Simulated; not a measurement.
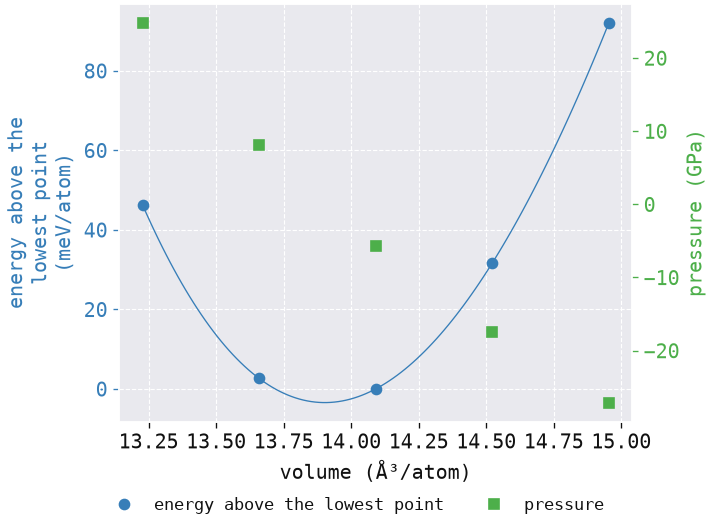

The picture above shows the energy above the lowest point and pressure against volume for Os, space group Fm-3m (No. 225) (one of a set of cubic test structures, which need not be the stable phase).

Calculation (development build): equation of state of a cubic crystal from periodic Kohn-Sham density functional theory without spin, third-order Birch-Murnaghan fit to the free energies; pressure corrected for the finite basis. Level: HSE06.

```csv
setting,value
structure type,fcc
atoms in cell,1
space group number,225
lattice centring,face-centred primitive
k mesh,6×6×6
occupation method,Fermi–Dirac
occupation width,0.1 eV
wave cutoff,700 eV
datasets,hard PAW
density tolerance,1e-10 eV
bands,19
density cutoff ratio,4
search for lower states,default
exchange singularity,regularized
```

Give the fitted equation-of-state parameters.

A third-order Birch–Murnaghan fit gives V0 = 13.90 Å³/atom, B0 = 442 GPa and B′ = 4.7.

What does the pressure do across the range?

It falls from 24.7 GPa at volume 13.23 Å³/atom to −27.1 GPa at 14.95 Å³/atom, and changes sign near 13.91 Å³/atom.

Caveats: coarse k-mesh, values are not converged in k; cubic model structure, not the ambient form; pseudopotentials made with PBE, not this functional.
